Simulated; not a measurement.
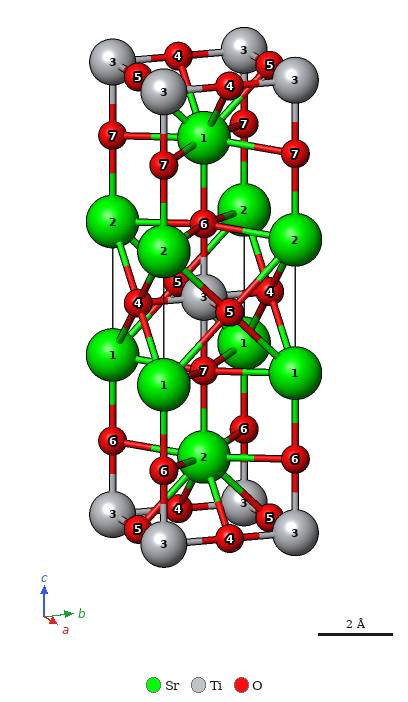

*The structure as given in the input (ball-and-stick view of the cell 2 times as large as that of the calculation, set on its symmetry axes, seen slightly off an axis; atoms are numbered from 1 in the order of the input).*

Single-point calculation of Sr₂TiO₄

System: Sr₂TiO₄ (7 atoms in the cell).
Method: DFT, r2SCAN, plane waves, PAW, Ueff = 4.33 eV on Ti d, no spin polarisation.

The structure is a generated one, with these elements put on the sites of a known structure type; it need not be a known phase. Figures and captions count atoms from 1; the log counts them from 0 in places.

Input:
```yaml
crystal:
  lattice:
    - [0.0, 3.824848, 0.0]
    - [3.824848, 0.0, 0.0]
    - [1.912424, 1.912424, -6.294014]
  atoms:
    - { symbol: Sr, position: [0.3526, 0.3526, 0.2948] }
    - { symbol: Sr, position: [0.6474, 0.6474, 0.7052] }
    - { symbol: Ti, position: [0.0, 0.0, 0.0] }
    - { symbol: O, position: [0.5, 0.0, 0.0] }
    - { symbol: O, position: [0.0, 0.5, 0.0] }
    - { symbol: O, position: [0.1625, 0.1625, 0.675] }
    - { symbol: O, position: [0.8375, 0.8375, 0.325] }
  symmetry: { tolerance: 0.0003 }
kpoints:
  mp_grid: { grid: [5, 5, 5], shift: [0, 0, 0] }
magnetization:
  spin_polarized: false
scf:
  occupations: { method: gaussian, width: 0.3 }
hamiltonian:
  pseudopotentials: { kind: paw }
  xc: r2scan
  hubbard:
    projectors: all-electron-ortho-atomic
    sites: [{ species: Ti, l: d, u_eff: 4.33 }]
basis:
  ecutwfc: "400 eV"
  xc_grid: 4
output:
  forces: true
  stress: true
  eigenvalues: true
```

Run on 1 thread of Intel Xeon (Sapphire Rapids), 128 GiB of memory available, shared host.

Launch command:
```bash
dft run input.yaml --threads 1 --pin off --max-ram 2560MiB --backend cpu --events-out ev --progress --plain --runs-dir out
```

What the program printed:
```
Warning: basis.ecutwfc = 400 eV is below the records' recommended 500 eV, and the density's cutoff is lower with it unless basis.ecutrho_ratio is high enough to keep the records' density cutoff: compare with a run at a higher cutoff
Sr: projections on atomic orbitals take those of the free atom [Ar 3d10] 4s2 4p6 5s2, of charge +0.00 (hamiltonian.pseudopotentials.projection_atoms); the dataset's partial waves leave at most 2.8e-6 of an orbital's norm unspanned inside its sphere
Ti: projections on atomic orbitals take those of the free atom [Ne] 3s2 3p6 3d2 4s2, of charge +0.00 (hamiltonian.pseudopotentials.projection_atoms); the dataset's partial waves leave at most 4.1e-7 of an orbital's norm unspanned inside its sphere
O: projections on atomic orbitals take those of the free atom [He] 2s2 2p4, of charge +0.00 (hamiltonian.pseudopotentials.projection_atoms); the dataset's partial waves leave at most 1.9e-8 of an orbital's norm unspanned inside its sphere
Engine: dft, x86_64-unknown-linux-gnu
Pseudopotentials: kind: paw
Pseudopotential: Sr, paw, valence charge 10, recommended cutoff 500 eV (meta_gga), Sr.paw
Pseudopotential: Ti, paw, valence charge 12, recommended cutoff 500 eV (meta_gga), Ti.paw
Pseudopotential: O, paw, valence charge 6, recommended cutoff 500 eV (meta_gga), O.paw
Functional definition: r2SCAN
  parameter k0 = 0.174
  parameter k1 = 0.065
  parameter a1 = 4.9479
  exchange = r2scan_x(k0 = k0, k1 = k1, a1 = a1)
  correlation = r2scan_c
Crystal: 7 atoms, lattice volume = 92.078 Å³
Basis set: ecut = 400 eV, 1649 PW (Γ), exchange–correlation on 100×100×180 points (64 copies of the dense FFT grid, shifted against one another)
Bands: 35, of which v1, the nominal top of the filled ones, is band 28 counted from 1 (27 counted from 0)
Symmetry: 16 space group operations
Space group: I4/mmm (ITA 139), of the structure as read, at distance tolerance 1.4e-3 Å
k-points: 18 of 125
Non-local potential: Sr, projectors of the file, l = 0: 3, l = 1: 2, l = 2: 2
Non-local potential: Ti, projectors of the file, l = 0: 3, l = 1: 2, l = 2: 3, l = 3: 1
Non-local potential: O, projectors of the file, l = 0: 2, l = 1: 2, l = 2: 1
PAW form: soft (Blöchl's): semilocal exchange-correlation on the pseudo side does not see the compensation charge
PAW frozen core: Sr, regenerated for the run's functional (the file was generated under x = pbe(κ = 0.804, μ = 0.2195149727645171), c = pbe(β = 0.06672455060314922))
PAW frozen core: Ti, regenerated for the run's functional (the file was generated under x = pbe(κ = 0.804, μ = 0.2195149727645171), c = pbe(β = 0.06672455060314922))
PAW frozen core: O, regenerated for the run's functional (the file was generated under x = pbe(κ = 0.804, μ = 0.2195149727645171), c = pbe(β = 0.06672455060314922))
PAW one-centre angular grid: Sr, 302 points (default); XC on 160 Gauss nodes
PAW one-centre angular grid: Ti, 590 points (default); XC on 160 Gauss nodes
PAW one-centre angular grid: O, 302 points (default); XC on 160 Gauss nodes
Initial density: superposition of atomic densities (chi_scale 0.1, normalization cell, long waves of neutral atoms under a Hubbard term (reshape's long-wave potential 0.14 eV rms, cloud 2.61 Å wide))
Initial wavefunctions: pseudopotential atomic-orbital guess
Functional: x = r2scan, c = r2scan; τ floored in thin density (d = 2e-4 eV/Å³)
SCF iter   1: F=—  HF=-11898.613916 eV  |F-HF|=—  |Δ(HF+E_count)|=         —  Δρ=6.69e-2  dr2=5.76e0  dr2_τ=5.27e-1  ethr=3.10e-3  ⟨swp⟩=7.7  Hψ=3287  notcnv=0
preconditioner: auto → Resta (q_TF=auto, 2.511 Å⁻¹)  ε∞=3.9  [insulator: Δε(μ)=4.142 eV  Ē_g=15.173 eV  σ=0.300 eV  W_gap=1.00  n_scr=24 (ndim 8)  ℏωp=25.7 eV  f_vac=0.000  D(μ)=0.00/eV (n_scr^D=0)  ε∞_Penn≈3.9]
SCF iter   2: F=—  HF=-11898.085673 eV  |F-HF|=—  |Δ(HF+E_count)|=   5.28e-1  Δρ=3.26e-2  dr2=9.23e-1  dr2_τ=9.56e-2  ethr=3.10e-3  ⟨swp⟩=3.4  Hψ=1454  notcnv=0  defer=33
SCF iter   3: F=—  HF=-11898.130261 eV  |F-HF|=—  |Δ(HF+E_count)|=   4.46e-2  Δρ=1.31e-2  dr2=1.33e-1  dr2_τ=1.60e-2  ethr=1.65e-3  ⟨swp⟩=2.7  Hψ=1347  notcnv=0  defer=31
SCF iter   4: F=—  HF=-11898.159527 eV  |F-HF|=—  |Δ(HF+E_count)|=   2.93e-2  Δρ=5.99e-3  dr2=2.44e-2  dr2_τ=4.43e-3  ethr=2.38e-4  ⟨swp⟩=2.1  Hψ=1007  notcnv=0  defer=31
SCF iter   5: F=—  HF=-11898.161032 eV  |F-HF|=—  |Δ(HF+E_count)|=   1.51e-3  Δρ=1.70e-3  dr2=2.37e-3  dr2_τ=2.33e-4  ethr=4.35e-5  ⟨swp⟩=2.0  Hψ=978  notcnv=0  defer=31
SCF iter   6: F=—  HF=-11898.161313 eV  |F-HF|=—  |Δ(HF+E_count)|=   2.81e-4  Δρ=3.48e-4  dr2=1.37e-4  dr2_τ=1.40e-5  ethr=4.23e-6  ⟨swp⟩=2.0  Hψ=901  notcnv=0  defer=31
SCF iter   7: F=—  HF=-11898.161320 eV  |F-HF|=—  |Δ(HF+E_count)|=   6.99e-6  Δρ=1.41e-4  dr2=2.07e-5  dr2_τ=1.60e-6  ethr=2.44e-7  ⟨swp⟩=2.0  Hψ=951  notcnv=0  defer=31
SCF iter   8: F=—  HF=-11898.161313 eV  |F-HF|=—  |Δ(HF+E_count)|=   7.67e-6  Δρ=1.12e-4  dr2=1.09e-5  dr2_τ=1.27e-6  ethr=3.69e-8  ⟨swp⟩=2.0  Hψ=970  notcnv=0  defer=32
SCF iter   9: F=—  HF=-11898.161311 eV  |F-HF|=—  |Δ(HF+E_count)|=   1.66e-6  Δρ=4.02e-5  dr2=1.42e-6  dr2_τ=3.68e-8  ethr=1.95e-8  ⟨swp⟩=2.0  Hψ=738  notcnv=0  defer=33
SCF iter  10: F=-11898.161311 eV  HF=-11898.161311 eV  |F-HF|=5.19e-8  |Δ(HF+E_count)|=   2.16e-7  Δρ=9.30e-6  dr2=7.14e-8  dr2_τ=1.85e-9  ethr=1.79e-10  ⟨swp⟩=13.0  Hψ=3607  notcnv=0
SCF 1 converged in 10 iterations: F = -11898.161311 eV  dr2 = 7.14e-8
  greatest PAW one-centre occupation: 1.000 electrons in one spin orbital (limit 2), on the Ti atom at site 2 (counted from 0), in its partial waves of l = 0
```

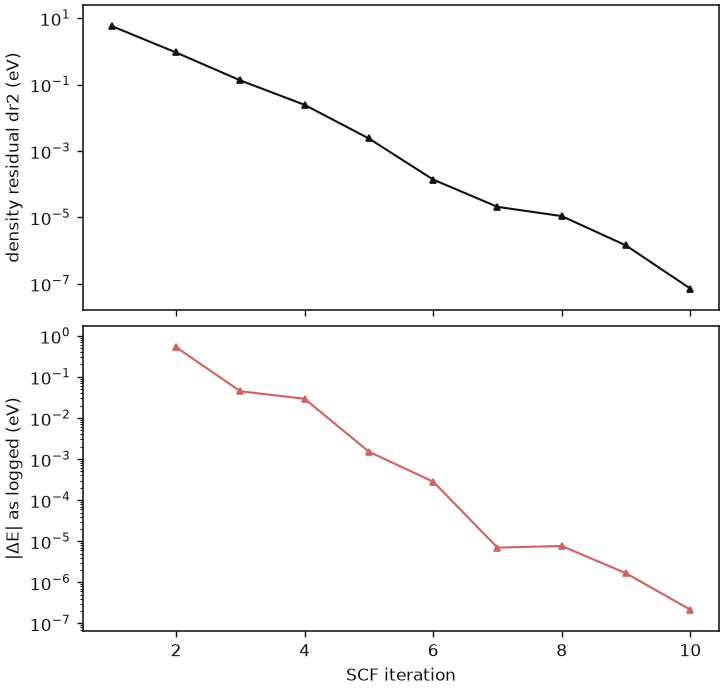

*Convergence of the self-consistent field: density residual dr2 and size of the energy change against the SCF iteration.*

The residual falls at every step.

```
SCF converged after 10 iterations
Free energy (F): -11898.161311 eV
Harris-Foulkes:  -11898.161311 eV  (|F-HF|=5.19e-8)
Internal energy: -11898.161311 eV  (E = F + TS)
E sigma→0 (E₀):  -11898.161311 eV
Fermi energy:    10.571469 eV
--- Per-component energies (eV) ---
  E_band       = -312.090121
  E_kinetic    = 1481.298871
  E_local      = -3611.208405  (includes V_loc(G=0)·N_el)
  E_nonlocal   = 591.699288
  E_hartree    = 1248.179907
  E_xc         = -722.679150
  E_vxc        = -923.420009  (∫ρ·V_xc dr)
  E_hubbard    = 3.537514  (on-site DFT+U / exact-exchange correction)
  E_vhub       = 2.449023  (the Hubbard potential's part of the band-sum identity)
  E_paw        = -7124.179175  (= ΣΔE_a)
  E_vpaw       = -404.786083  (= ΣTr[D̂ρ^β])
  E_aug_tail   = 0.009954  (compensation charges beyond the density's cutoff)
  E_vtau       = 55.508888  (kinetic-family band-sum trace: ∫τ·v_τ [+ j·A + Jᵃ·Aᵃ] dr)
  E_ewald      = -3764.146821
  E_core_change = -0.673294  (= ΣΔE_core)
  E_smearing   = -0.000000  (= −TS)
  E_closure    = 0.000000  (closes the sum)
  Σ components = -11898.161311   (vs F -11898.161311, Δ=0.00e0)
--- Forces (eV/Å), atoms counted from 1 ---
  atom   1  Sr     0.00000000    -0.00000000    -0.00513585
  atom   2  Sr     0.00000000    -0.00000000     0.00513585
  atom   3  Ti    -0.00000000    -0.00000000     0.00000000
  atom   4  O      0.00000000     0.00000000     0.00000000
  atom   5  O     -0.00000000     0.00000000     0.00000000
  atom   6  O      0.00000000     0.00000000    -0.78610012
  atom   7  O      0.00000000     0.00000000     0.78610012
  max |Σ_I F_I| component: 8.67e-19 eV/Å
--- Stress (GPa, compression-positive) ---
        6.673090       0.000000       0.000000
        0.000000       6.673090       0.000000
        0.000000       0.000000       2.153432
  P = ⅓ Tr σ = 5.1665 GPa (51.665 kbar)
--- Band table (eV; the first three rows and the last of 18) ---
  k-point 0: bands = ["-50.4818", "-25.6810", "-25.6810", "-25.5354", "-24.1973", "-24.0982", "-9.6894", "-8.6034", "-7.8133", "-7.4599", "-5.5931", "-5.5931", "-5.4831", "-5.4831", "-5.1495", "-5.0366", "6.0269", "6.0269", "6.1611", "6.6919", "7.1374", "8.0591", "8.0591", "8.1453", "8.1453", "8.8905", "8.8905", "8.9494", "12.0979", "12.6733", "12.6733", "13.8903", "14.3149", "14.9242", "14.9604"]
  k-point 1: bands = ["-50.4818", "-25.6810", "-25.6810", "-25.5360", "-24.1891", "-24.1059", "-9.7122", "-8.6034", "-7.7840", "-7.4212", "-5.6142", "-5.6142", "-5.4611", "-5.4611", "-5.2686", "-4.9778", "6.0363", "6.0363", "6.2372", "6.7996", "7.1487", "7.9699", "7.9699", "8.2245", "8.2245", "8.6677", "8.8404", "8.8404", "12.0997", "12.7811", "12.7811", "13.8665", "14.5535", "14.5682", "15.1010"]
  k-point 2: bands = ["-50.4820", "-25.6810", "-25.6810", "-25.5368", "-24.1703", "-24.1239", "-9.7485", "-8.6035", "-7.6837", "-7.4238", "-5.6391", "-5.6391", "-5.4347", "-5.4347", "-5.3398", "-4.9929", "6.0517", "6.0517", "6.4538", "6.9026", "7.1666", "7.8983", "7.8983", "8.2381", "8.2618", "8.2618", "8.7827", "8.7827", "12.1026", "12.9488", "12.9488", "13.7935", "14.2478", "14.8092", "15.4513"]
  k-point 17: bands = ["-50.4788", "-25.7616", "-25.7601", "-25.5228", "-24.1069", "-24.0889", "-8.6495", "-8.4982", "-7.7892", "-7.5971", "-5.9494", "-5.6214", "-5.4958", "-5.4195", "-5.3814", "-5.1195", "4.2759", "4.5990", "4.8780", "5.9450", "6.1850", "6.9354", "7.9170", "8.0675", "8.3266", "8.5275", "8.6660", "8.9462", "13.8874", "14.0102", "14.2075", "15.5745", "15.9433", "16.5423", "17.7749"]
Occupation matrices written to [file]
```

Key numbers:

```json
{"quantity": "outcome", "value": "converged"}
{"quantity": "space group (tolerance 0.01 Å)", "value": "I4/mmm (139)"}
{"quantity": "electrons treated", "value": "56"}
{"quantity": "free energy", "value": "−11898.1613 eV"}
{"quantity": "Fermi energy", "value": "10.571 eV"}
{"quantity": "gap on the k-point mesh", "value": "3.07 eV"}
{"quantity": "pressure", "value": "5.17 GPa"}
{"quantity": "largest force (length of the vector)", "value": "0.786 eV/Å"}
{"quantity": "wall time", "value": "7.6 s"}
{"quantity": "peak memory", "value": "0.56 GiB"}
```

Remarks:

Settings chosen away from the usual ones: basis.ecutwfc set to 400 eV (from 500); scf.occupations.method set to gaussian (from fermi_dirac); scf.occupations.width set to 0.3; basis.xc_grid set to 4. These settings are looser than, or depart from, a standard set-up, so the numbers are not reference values for this system. The program warns: the cutoff is below the recommended one.
